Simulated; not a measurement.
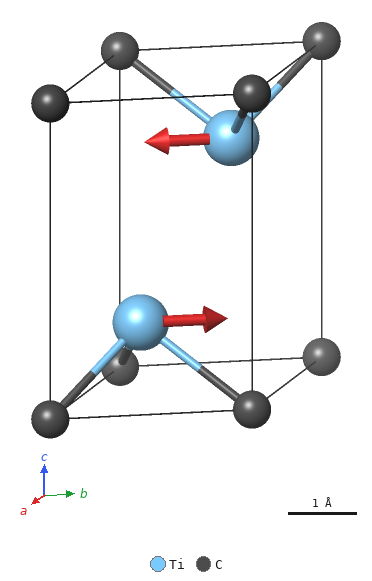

The lowest optical mode of a crystal of Ti$_{2}$C (a generated structure), space group P-3m1 (No. 164), at the zone centre. The red arrows give the relative displacements of the atoms. A ball-and-stick model of the cell of the calculation, seen slightly off an axis.

Theory: DFT PBE+D3(BJ), scalar-relativistic, plane waves, PAW. Set-up: plane-wave cutoff 420 eV; k-point mesh 18 × 18 × 10; occupations fermi dirac; smearing width 0.15 eV; no spin polarisation.

The frequencies depend somewhat on the k-mesh and the smearing.

> Is the structure stable against all modes at this point?

Yes: this softest mode has a real frequency, and so have all others here. That speaks for this wave vector alone: the rest of the zone isn't judged here. This is the E_g mode (doubly degenerate; one member of the set is drawn) at 249 cm⁻¹, the lowest optical level, Raman-active by symmetry. The C atoms stay at rest; atoms of one kind move against one another, with no net shift of their sublattice.

Time and hardware: the PBE+D3(BJ) phonon run behind this took 5.5 min of wall time on one thread of Arm Neoverse V1, with a peak memory of 2 GiB. The host was shared with other jobs. The program was a development build.
